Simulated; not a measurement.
# How the conductance of RuAl/MgO/V changes with thickness, part 2 of 7

Aim: the conductance of RuAl/MgO/V junctions as the barrier thickens. The lower electrode is RuAl B2(001), the upper one V bcc(001); the barrier is MgO rock salt(001) (non-polar). In the first transport cell, after relaxation, the nearest pair of electrode and barrier is Al–O at 2.02 Å, along the normal, at the lower face and V–O at 2.12 Å, along the normal, at the upper one. All share a net of side 3.003 Å, which strains the lower electrode by +0.1 %, the upper one by +0.8 % and the barrier by -0.1 %, against typed lattice constants near PBE's. The first steps treat the bulk electrodes alone.

PBE DFT, plane waves, PAW files (the session's first sound run).

So far: Set-up; The strained electrode, electrode RuAl B2(001), k-mesh 12×12×10.

The structure was built from a prototype and need not be the compound's stable phase.

## 3. Layer spacing of the electrode, electrode V bcc(001), k-mesh 12×12×11

System of this step: V. The structure is tetragonal, space group I4/mmm (No. 139). Conventional cell: a = 3.003 Å, b = 3.003 Å, c = 2.964 Å, α = 90.00°, β = 90.00°, γ = 90.00°. V has 8 V at 2.59 Å nearest.

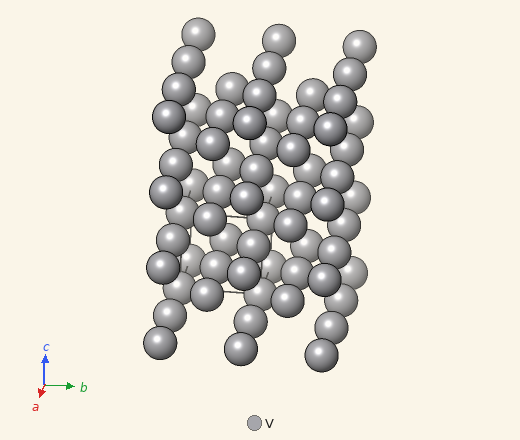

The cell of this step (vanadium grey). 3×2×3 cells are drawn. Some periodic images of atoms are drawn too.

The electrode is held to the junction's net and relaxed along the normal; its spacing is used for the ideal lead layers.

File input.yaml:

```yaml
crystal:
  lattice:
    - [3.003, 0.0, 0.0]
    - [0.0, 3.003, 0.0]
    - [0.0, 0.0, 2.9639]
  atoms:
    - { symbol: V, position: [0.0, 0.0, 0.0] }
    - { symbol: V, position: [0.5, 0.5, 0.5] }
kpoints:
  mp_grid: { grid: [12, 12, 11] }
scf:
  occupations: { method: fermi_dirac, width: 0.1 }
  max_iter: 150
hamiltonian:
  xc: pbe
relax:
  f_tol: 0.01
  max_steps: 40
  cell: { fix: [a, b, angles] }
```

Started as:

```
> dft run input.yaml --threads 4 --pin off --max-ram 12288MiB --backend cpu --events-out ev --progress --plain --runs-dir out
```

Numbers of over 12 decimals in the logs are rounded to 6 here.

The program printed:

```text
[...]
Crystal: 2 atoms, lattice volume = 26.728 Å³
Basis set: ecut = 420 eV, 497 PW (Γ), exchange–correlation on 48×48×40 points (8 copies of the dense FFT grid, shifted against one another)
Bands: 17, of which v1, the nominal top of the filled ones, is band 13 counted from 1 (12 counted from 0)
Symmetry: 32 space group operations
[...]
k-points: 168 of 1584
[...]
SCF iter   1: F=—  HF=-5824.877082 eV  |F-HF|=—  |Δ(HF+E_count)|=         —  Δρ=4.66e-3  dr2=1.66e-3  ethr=1.77e-3  ⟨swp⟩=3.7  Hψ=10465  notcnv=0
[...]
SCF iter   6: F=-5824.877545 eV  HF=-5824.877546 eV  |F-HF|=6.70e-9  |Δ(HF+E_count)|=   5.44e-8  Δρ=6.64e-6  dr2=8.09e-9  ethr=3.85e-10  ⟨swp⟩=3.4  Hψ=8108  notcnv=0
SCF 1 converged in 6 iterations: F = -5824.877545 eV  dr2 = 8.09e-9
[...]
relax step   1: F+E_penalty+E_count = -5824.87754549 eV  Δ(F+E_penalty+E_count) = +0.000e0 eV  max|allowed force component| = 1.065e-29 eV/Å  Δτ_max = 0.0000 Å  P = +1.602 GPa  Ω = 26.728 Å³  fix = [a, b, alpha, beta, gamma]  reactions: a +1.025, b +1.025 GPa  (6 SCF iters, dr2 threshold 1.00e-7 eV, accepted)
Crystal: 2 atoms, lattice volume = 27.008 Å³
Basis set: ecut = 420 eV, 515 PW (Γ), exchange–correlation on 48×48×40 points (8 copies of the dense FFT grid, shifted against one another)
[...]
SCF iter   6: F=-5824.879712 eV  HF=-5824.879712 eV  |F-HF|=1.82e-12  |Δ(HF+E_count)|=  8.19e-12  Δρ=6.33e-8  dr2=4.45e-13  ethr=1.00e-12  ⟨swp⟩=1.0  Hψ=6400  notcnv=0
SCF 2 converged in 6 iterations: F = -5824.879712 eV  dr2 = 4.45e-13
relax step   2: F+E_penalty+E_count = -5824.87971228 eV  Δ(F+E_penalty+E_count) = -2.167e-3 eV  max|allowed force component| = 1.085e-29 eV/Å  Δτ_max = 0.0000 Å  P = -0.311 GPa  Ω = 27.008 Å³  energy of the carried Pulay correction = -1.596e-4 eV  fix = [a, b, alpha, beta, gamma]  reactions: a -0.436, b -0.436 GPa  (6 SCF iters, dr2 threshold 2.00e-7 eV, accepted)
Crystal: 2 atoms, lattice volume = 27.001 Å³
[...]
SCF iter   7: F=-5824.879717 eV  HF=-5824.879717 eV  |F-HF|=9.09e-13  |Δ(HF+E_count)|=    0.00e0  Δρ=1.15e-9  dr2=1.84e-16  ethr=1.00e-12  ⟨swp⟩=1.0  Hψ=6384  notcnv=0
SCF 3 converged in 7 iterations: F = -5824.879717 eV  dr2 = 1.84e-16
relax step   3: F+E_penalty+E_count = -5824.87971704 eV  Δ(F+E_penalty+E_count) = -4.756e-6 eV  max|allowed force component| = 8.776e-30 eV/Å  Δτ_max = 0.0000 Å  P = -0.270 GPa  Ω = 27.001 Å³  energy of the carried Pulay correction = -1.560e-4 eV  fix = [a, b, alpha, beta, gamma]  reactions: a -0.404, b -0.404 GPa  (7 SCF iters, accepted)
Basis set: ecut = 420 eV, 515 PW (Γ), exchange–correlation on 48×48×48 points (8 copies of the dense FFT grid, shifted against one another)
[...]
SCF iter   8: F=-5824.879875 eV  HF=-5824.879875 eV  |F-HF|=1.82e-12  |Δ(HF+E_count)|=  9.09e-13  Δρ=5.78e-11  dr2=5.44e-19  ethr=1.00e-12  ⟨swp⟩=1.0  Hψ=6384  notcnv=0
SCF 4 converged in 8 iterations: F = -5824.879875 eV  dr2 = 5.44e-19
relax step   4: F+E_penalty+E_count = -5824.87987466 eV  Δ(F+E_penalty+E_count) = -1.576e-4 eV  max|allowed force component| = 6.262e-30 eV/Å  Δτ_max = 0.0000 Å  P = -0.269 GPa  Ω = 27.001 Å³  fix = [a, b, alpha, beta, gamma]  reactions: a -0.405, b -0.405 GPa  stress off target by 4.02e-3 GPa on what of the cell is left free  SCF on the basis re-selected at this cell (its energy is not comparable with the rows above)  (8 SCF iters)
[...]
SCF converged after 8 iterations
Free energy (F): -5824.879875 eV
[...]
Internal energy: -5824.766598 eV  (E = F + TS)
E sigma→0 (E₀):  -5824.823236 eV
Entropy (-TS):   -0.113276 eV (-56.638 meV/atom)
Fermi energy:    16.509542 eV
[...]
--- Stress (GPa, compression-positive) ---
       -0.404829      -0.000000       0.000000
       -0.000000      -0.404829      -0.000000
        0.000000      -0.000000       0.004022
  P = ⅓ Tr σ = -0.2685 GPa (-2.685 kbar)
--- Relaxed structure (3 steps of the walk, 3 accepted, 1 SCFs on fresh bases) ---
[...]
cell:  # Å, volume = 27.0013 Å³
    - [3.003, 0, 0.0]
    - [0, 3.003, 0.0]
    - [0.0, 0.0, 2.994157]
  atoms:
    - { symbol: V, position: [0.0, 0.0, 0.0] }
    - { symbol: V, position: [0.5, 0.5, 0.500000] }
```

Wall time 4.4 s (4 threads of Intel Xeon Platinum 8488C (Sapphire Rapids), shared host); peak memory 0.43 GiB.

This run has no spin polarisation, although V can carry a moment.

Relaxation path:

```
step  energy less that of the first step (eV)  largest force component (eV/Å)  pressure (GPa)  volume (Å³)
   1                                   0.0000                          0.0000            1.60        26.73
   2                                  -0.0022                          0.0000           -0.31        27.01
   3                                  -0.0022                          0.0000           -0.27        27.00
  4*                                  -0.0023                          0.0000           -0.27        27.00
```

Relaxation steps marked * repeat the geometry before them on a plane-wave basis chosen anew for their cell, so energy and pressure can jump there.

The run keeps the 32 symmetry operations that it works with, so distortions that break them were not tested.

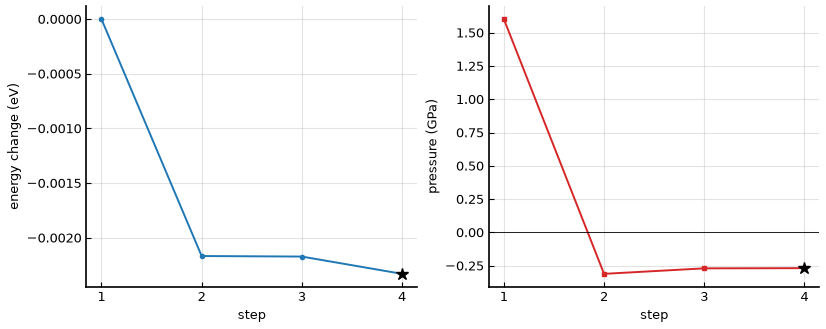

Energy and pressure along the relaxation. Stars mark steps on a basis chosen anew.

```
conventional cell, symmetrised  before  after  change
                         a (Å)   3.003  3.003  +0.0 %
                         b (Å)   3.003  3.003  +0.0 %
                         c (Å)   2.964  2.994  +1.0 %
              volume (Å³/atom)   13.36  13.50  +1.0 %
```

Final coordinates:

```xyz
2
Lattice="3.0030 0.0000 0.0000 0.0000 3.0030 0.0000 0.0000 0.0000 2.9942" Properties=species:S:1:pos:R:3 pbc="T T T"
V     0.0000    0.0000    0.0000
V     1.5015    1.5015    1.4971
```

This step gave:

* free energy: -5824.8799 eV
* Fermi energy: 16.51 eV
* pressure: -0.2685 GPa

## 4. Relaxing the interfaces

System of this step: RuAl/MgO/V. The cell holds 16 atoms: 2 Ru, 2 Al, 4 O, 4 Mg and 4 V. Its edges and angles: a = 3.003 Å, b = 3.003 Å, c = 35.481 Å, α = 90.0°, β = 90.0°, γ = 90.0°. Vacuum lies along c.

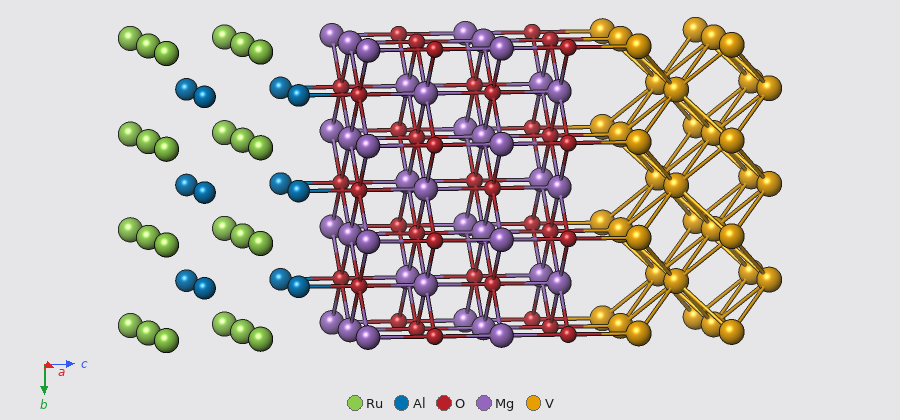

The cell of this step (ruthenium green, aluminium blue, oxygen red, magnesium purple, vanadium orange). 2×3×1 cells are drawn. Some periodic images of atoms are drawn too.

The starting distances are typed guesses, too rough for a quantity that is exponential in distance. A short slab in vacuum serves: only the barrier and the layers next to it are taken over, and later cells can add or drop layers in the barrier's middle. The dipole correction removes the field that unlike faces would set up across the vacuum.

File input.yaml:

```yaml
crystal:
  lattice:
    - [3.003, 0.0, 0.0]
    - [0.0, 3.003, 0.0]
    - [0.0, 0.0, 35.4809725058]
  atoms:
    - { symbol: Ru, position: [0.0, 0.0, 0.225472963] }
    - { symbol: Al, position: [0.5, 0.5, 0.2677195502] }
    - { symbol: Ru, position: [0.0, 0.0, 0.3099661374] }
    - { symbol: Al, position: [0.5, 0.5, 0.3522127247] }
    - { symbol: O, position: [0.5, 0.5, 0.4063262358] }
    - { symbol: Mg, position: [0.0, 0.0, 0.4063262358] }
    - { symbol: O, position: [0.0, 0.0, 0.4662482358] }
    - { symbol: Mg, position: [0.5, 0.5, 0.4662482358] }
    - { symbol: O, position: [0.5, 0.5, 0.5261702358] }
    - { symbol: Mg, position: [0.0, 0.0, 0.5261702358] }
    - { symbol: O, position: [0.0, 0.0, 0.5860922358] }
    - { symbol: Mg, position: [0.5, 0.5, 0.5860922358] }
    - { symbol: V, position: [0.0, 0.0, 0.6492246655] }
    - { symbol: V, position: [0.5, 0.5, 0.6909921227] }
    - { symbol: V, position: [0.0, 0.0, 0.7327595798] }
    - { symbol: V, position: [0.5, 0.5, 0.774527037] }
kpoints:
  mp_grid: { grid: [8, 8, 1] }
scf:
  occupations: { method: fermi_dirac, width: 0.1 }
  max_iter: 150
hamiltonian:
  xc: pbe
efield:
  axis: 3
  dipole_correction: true
relax:
  f_tol: 0.04
  max_steps: 60
output:
  forces: true
```

The program printed:

```text
[...]
Crystal: 16 atoms, lattice volume = 319.968 Å³
Basis set: ecut = 420 eV, 6135 PW (Γ), exchange–correlation on 48×48×480 points (8 copies of the dense FFT grid, shifted against one another)
Bands: 93, of which v1, the nominal top of the filled ones, is band 77 counted from 1 (76 counted from 0)
Symmetry: 8 space group operations
[...]
k-points: 15 of 64
[...]
SCF iter   1: F=—  HF=-34455.983641 eV  |F-HF|=—  |Δ(HF+E_count)|=         —  Δρ=2.71e-2  dr2=5.50e1  ethr=1.77e-3  p=0.030 e·Å  D=1.67e-2 V/Å  ΔV_dip=-0.59 eV  dr2_dipole=4.51e1  V_vac-E_F(+/−)=3.96/4.53 eV  ⟨swp⟩=9.1  Hψ=6487  notcnv=0
efield: sawtooth ramp at fractional position 0.9500 (placed from the atoms, in the widest stretch of the axis that holds none; the zero of the levels goes with the place), width 0.1000; the density the first Hamiltonian is built on has a dipole p = 0.030 e·Å; the dipole correction subtracts the counter field D = 1.67e-2 V/Å, which shifts the + side's vacuum level by -0.59 eV against the − side's; the planar-averaged density in the ramp window peaks in size at 1.6e-4 e/Å³
[...]
SCF iter   2: F=—  HF=-34455.747849 eV  |F-HF|=—  |Δ(HF+E_count)|=   2.36e-1  Δρ=6.47e-3  dr2=5.08e-1  ethr=1.77e-3  p=0.026 e·Å  D=1.50e-2 V/Å  ΔV_dip=-0.53 eV  dr2_dipole=2.52e-1  V_vac-E_F(+/−)=3.80/4.33 eV  ⟨swp⟩=2.7  Hψ=1803  notcnv=0
[...]
SCF iter   7: F=-34455.756636 eV  HF=-34455.756663 eV  |F-HF|=2.71e-5  |Δ(HF+E_count)|=   8.73e-6  Δρ=7.03e-5  dr2=3.69e-5  ethr=2.60e-8  p=0.025 e·Å  D=1.43e-2 V/Å  ΔV_dip=-0.51 eV  dr2_dipole=1.63e-5  V_vac-E_F(+/−)=3.84/4.35 eV  ⟨swp⟩=4.1  Hψ=5814  notcnv=0
WARN: efield: at this solve's end the planar-averaged density reaches 1.72e-5 e/Å³ inside the ramp window [0.9218, 0.0782] (bound 1e-5 e/Å³), and -8.08e-6 e/Å³ on another of its planes; by the running means of the window's planes the mean density over a ramp is at most 1.15e-5 e/Å³, which is held to the bound (the quickstart, § The vacuum guard, A window that rings); the window's nearer edge stands 5.23 Å from this s [...]
SCF 1 converged in 7 iterations: F = -34455.756636 eV  dr2 = 3.69e-5
[...]
relax step   1: F+E_penalty+E_count = -34455.75663566 eV  Δ(F+E_penalty+E_count) = +0.000e0 eV  max|allowed force component| = 2.705e0 eV/Å  Δτ_max = 0.0000 Å  (7 SCF iters, dr2 threshold 4.00e-5 eV, accepted)
[...]
SCF iter   1: F=—  HF=-34456.619742 eV  |F-HF|=—  |Δ(HF+E_count)|=         —  Δρ=3.64e-2  dr2=5.68e1  ethr=3.10e-3  p=0.025 e·Å  D=1.43e-2 V/Å  ΔV_dip=-0.51 eV  dr2_dipole=1.72e1  V_vac-E_F(+/−)=3.88/4.38 eV  ⟨swp⟩=6.0  Hψ=3684  notcnv=0
efield: sawtooth ramp at fractional position 0.9500 (handed on by an earlier solve), width 0.1000; the density the first Hamiltonian is built on has a dipole p = 0.025 e·Å; the dipole correction subtracts the counter field D = 1.43e-2 V/Å, which shifts the + side's vacuum level by -0.51 eV against the − side's; the planar-averaged density in the ramp window peaks in size at 8.7e-6 e/Å³
[...]
SCF iter   2: F=—  HF=-34456.212671 eV  |F-HF|=—  |Δ(HF+E_count)|=   4.07e-1  Δρ=1.27e-2  dr2=1.46e0  ethr=3.10e-3  p=0.044 e·Å  D=2.51e-2 V/Å  ΔV_dip=-0.89 eV  dr2_dipole=1.12e0  V_vac-E_F(+/−)=3.41/4.30 eV  ⟨swp⟩=2.2  Hψ=1792  notcnv=0
[...]
SCF iter   8: F=-34456.165435 eV  HF=-34456.165458 eV  |F-HF|=2.26e-5  |Δ(HF+E_count)|=   2.72e-5  Δρ=6.63e-5  dr2=4.57e-5  ethr=6.49e-8  p=0.029 e·Å  D=1.62e-2 V/Å  ΔV_dip=-0.58 eV  dr2_dipole=6.41e-7  V_vac-E_F(+/−)=3.79/4.36 eV  ⟨swp⟩=3.6  Hψ=5081  notcnv=0
SCF 2 converged in 8 iterations: F = -34456.165435 eV  dr2 = 4.57e-5
relax step   2: F+E_penalty+E_count = -34456.16543518 eV  Δ(F+E_penalty+E_count) = -4.088e-1 eV  max|allowed force component| = 5.670e-1 eV/Å  Δτ_max = 0.1959 Å  (8 SCF iters, dr2 threshold 1.00e-4 eV, accepted)
SCF iter   1: F=—  HF=-34456.455271 eV  |F-HF|=—  |Δ(HF+E_count)|=         —  Δρ=2.53e-2  dr2=2.25e1  ethr=3.10e-3  p=0.029 e·Å  D=1.62e-2 V/Å  ΔV_dip=-0.58 eV  dr2_dipole=6.72e-1  V_vac-E_F(+/−)=3.87/4.44 eV  ⟨swp⟩=4.1  Hψ=3260  notcnv=0
[...]
SCF iter   8: F=-34456.234807 eV  HF=-34456.234808 eV  |F-HF|=5.61e-7  |Δ(HF+E_count)|=   2.28e-5  Δρ=4.10e-5  dr2=1.72e-5  ethr=1.30e-8  p=0.031 e·Å  D=1.76e-2 V/Å  ΔV_dip=-0.63 eV  dr2_dipole=6.48e-7  V_vac-E_F(+/−)=3.75/4.38 eV  ⟨swp⟩=5.0  Hψ=4700  notcnv=0
SCF 3 converged in 8 iterations: F = -34456.234807 eV  dr2 = 1.72e-5
relax step   3: F+E_penalty+E_count = -34456.23480710 eV  Δ(F+E_penalty+E_count) = -6.937e-2 eV  max|allowed force component| = 2.142e-1 eV/Å  Δτ_max = 0.1395 Å  (8 SCF iters, dr2 threshold 2.01e-5 eV, accepted)
[...]
relax step   4: F+E_penalty+E_count = -34456.23855862 eV  Δ(F+E_penalty+E_count) = -3.752e-3 eV  max|allowed force component| = 2.807e-1 eV/Å  Δτ_max = 0.0855 Å  (8 SCF iters, dr2 threshold 2.87e-6 eV, accepted)
[...]
relax step   5: F+E_penalty+E_count = -34456.24946727 eV  Δ(F+E_penalty+E_count) = -1.091e-2 eV  max|allowed force component| = 8.127e-2 eV/Å  Δτ_max = 0.0343 Å  (7 SCF iters, dr2 threshold 1.12e-5 eV, accepted)
SCF iter   1: F=—  HF=-34456.251375 eV  |F-HF|=—  |Δ(HF+E_count)|=         —  Δρ=2.16e-3  dr2=1.56e-1  ethr=6.43e-4  p=0.030 e·Å  D=1.71e-2 V/Å  ΔV_dip=-0.61 eV  dr2_dipole=1.14e-2  V_vac-E_F(+/−)=3.76/4.37 eV  ⟨swp⟩=2.2  Hψ=1950  notcnv=0
[...]
SCF iter   8: F=-34456.250202 eV  HF=-34456.250202 eV  |F-HF|=3.17e-8  |Δ(HF+E_count)|=   1.87e-7  Δρ=2.95e-6  dr2=9.30e-8  ethr=6.49e-11  p=0.030 e·Å  D=1.69e-2 V/Å  ΔV_dip=-0.60 eV  dr2_dipole=3.03e-8  V_vac-E_F(+/−)=3.77/4.37 eV  ⟨swp⟩=5.0  Hψ=4766  notcnv=0
SCF 6 converged in 8 iterations: F = -34456.250202 eV  dr2 = 9.30e-8
relax step   6: F+E_penalty+E_count = -34456.25020161 eV  Δ(F+E_penalty+E_count) = -7.343e-4 eV  max|allowed force component| = 2.026e-2 eV/Å  Δτ_max = 0.0108 Å  (8 SCF iters, accepted)
SCF converged after 8 iterations
Free energy (F): -34456.250202 eV
[...]
Internal energy: -34455.881232 eV  (E = F + TS)
E sigma→0 (E₀):  -34456.065717 eV
Entropy (-TS):   -0.368969 eV (-23.061 meV/atom)
Fermi energy:    6.722276 eV
Dipole field:    D = 0.017053 V/Å  (p = 0.030153 e·Å, saw-weighted, corrected)
Work function:   Φ+ = 3.7655 eV   Φ− = 4.3706 eV
Levels:          The Fermi level and band energies are counted from a zero that moves with the ramp; work functions are not
[...]
--- Forces (eV/Å), atoms counted from 1 ---
  atom   1  Ru     0.00000000     0.00000000    -0.00393570
  atom   2  Al     0.00000000     0.00000000     0.00238866
  atom   3  Ru     0.00000000     0.00000000     0.00807475
  atom   4  Al     0.00000000     0.00000000    -0.01330379
  atom   5  O     -0.00000000     0.00000000     0.01401797
  atom   6  Mg    -0.00000000     0.00000000    -0.00413492
  atom   7  O     -0.00000000     0.00000000     0.00519947
  atom   8  Mg    -0.00000000     0.00000000    -0.00517226
  atom   9  O     -0.00000000     0.00000000     0.01552893
  atom  10  Mg    -0.00000000     0.00000000    -0.01936132
  atom  11  O     -0.00000000     0.00000000     0.02026232
  atom  12  Mg    -0.00000000     0.00000000    -0.01596226
  atom  13  V      0.00000000     0.00000000    -0.00568169
  atom  14  V     -0.00000000     0.00000000     0.00365946
  atom  15  V      0.00000000     0.00000000    -0.00156110
  atom  16  V      0.00000000     0.00000000    -0.00003832
  max |Σ_I F_I| component: 1.98e-5 eV/Å
--- Relaxed structure (6 steps of the walk, 6 accepted, 0 SCFs on fresh bases) ---
  F+E_penalty+E_count = -34456.25020161 eV   max|allowed force component| = 2.026e-2 eV/Å
  atoms:
    - { symbol: Ru, position: [0, 0.0, 0.231080] }
    - { symbol: Al, position: [0.5, 0.5, 0.271401] }
    - { symbol: Ru, position: [0, 0.0, 0.315560] }
    - { symbol: Al, position: [0.5, 0.5, 0.350885] }
    - { symbol: O, position: [0.5, 0.5, 0.407883] }
    - { symbol: Mg, position: [0, 0.0, 0.406750] }
    - { symbol: O, position: [0, 0.0, 0.467157] }
    - { symbol: Mg, position: [0.5, 0.5, 0.467989] }
    - { symbol: O, position: [0.5, 0.5, 0.527519] }
    - { symbol: Mg, position: [0, 0.0, 0.527713] }
    - { symbol: O, position: [0, 0.0, 0.586813] }
    - { symbol: Mg, position: [0.5, 0.5, 0.589020] }
    - { symbol: V, position: [0, 0.0, 0.646677] }
    - { symbol: V, position: [0.5, 0.5, 0.683713] }
    - { symbol: V, position: [0, 0.0, 0.727414] }
    - { symbol: V, position: [0.5, 0.5, 0.764975] }
```

Wall time 40 s (4 threads); peak memory 1.1 GiB; 2.5 min of CPU time.

(Continued in part 3 of 7.)

[Logs are printed without paths, hosts, clocks, repeated set-up lines and the standing remarks that a program may print on its own settings, such as how far it seeks lower states.]

[Hosts, paths, dates, database ids (printed as entryN), source tags and the programs' standing remarks are cut or masked in the printed files.]
